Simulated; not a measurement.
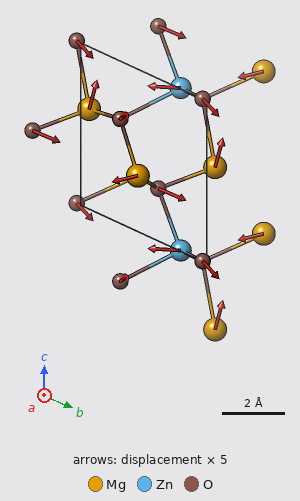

This is a relaxation of a crystal of Mg2ZnO3 (built on the Cu2GeS3-44 type type). The starting structure is drawn; red arrows show the displacements (the part carried along by the change of the cell is left out), 5 times their true length.

A ball-and-stick model of the cell of the calculation, reduced to other axes, seen along the a axis. Lengths and directions refer to the drawn axes.

Case: shaken.

The calculation used an electronic-structure code, DFT, PBEsol, plane waves, PAW.

Input file:
```yaml
crystal:
  lattice:
    - [-1.6540439321, 4.7532296999, 2.2450604166]
    - [1.5819152881, -4.7731404434, 2.2360511687]
    - [1.667189618, 4.7775387082, -2.2875480355]
  atoms:
    - { symbol: Mg, position: [0.4514681139, 0.2668223671, 0.1991714128] }
    - { symbol: Mg, position: [0.1097850156, 0.3130671807, 0.859299566] }
    - { symbol: Zn, position: [0.7893277225, 0.3051874859, 0.5106204693] }
    - { symbol: O, position: [0.2937494078, -0.0306886491, 0.3526239727] }
    - { symbol: O, position: [0.670784601, 0.0623427845, 0.7479420235] }
    - { symbol: O, position: [-0.0333529273, -0.0134235486, 0.018468743] }
kpoints:
  mp_grid: { grid: [6, 6, 6] }
hamiltonian:
  xc: pbesol
scf:
  occupations: { method: fermi_dirac, width: 0.05 }
relax:
  f_tol: 0.01
  cell: {}
  max_steps: 120
```

Command:
```bash
dft run input.yaml --threads 2 --pin off --max-ram 2211MiB --backend cpu --events-out ev --progress --plain --runs-dir out
```

Describe the change and its energy.

Over 7 accepted moves (9 points after the start) the energy falls by 235 meV per atom. The largest force component goes from 2.8 to 0.0011 eV/Å. The pressure goes from 10.51 to 0.01 GPa. The SCF was repeated twice at an unchanged geometry on a basis and grid sized afresh for the cell, which shifted the energy by 1.4 meV per atom at most. The largest move relative to the cell is that of Zn3, 0.22 Å along [0 −3 −1]. By element the largest moves are Zn 0.22 Å, Mg 0.21 Å, O 0.20 Å. The volume changes by +2.6 %, with a 3.250 → 3.241 Å (−0.3 %), b 4.482 → 4.534 Å (+1.2 %), c 5.476 → 5.588 Å (+2.0 %), α 113.1° → 113.9°, β 106.6° → 106.9°, γ 91.8° → 90.0°. Near-neighbour distances that change, for instance: Mg1–O6 2.247 → 1.973 Å, Mg2–O4 1.731 → 1.971 Å, Zn3–O5 2.205 → 1.976 Å, Mg2–O6 2.165 → 1.973 Å. Among the angles between lasting bonds that change: Mg1–O4–Zn3 90.8° → 109.9°, O6–Zn3–O6 128.4° → 109.4°, Zn3–O6–Zn3 128.4° → 109.4°. The space group (tolerance 0.01 Å) goes from P1 (No. 1) to Imm2 (No. 44). The run took 84 s on 2 threads of Arm Neoverse V2, with other jobs on the host, peak memory 0.46 GiB.
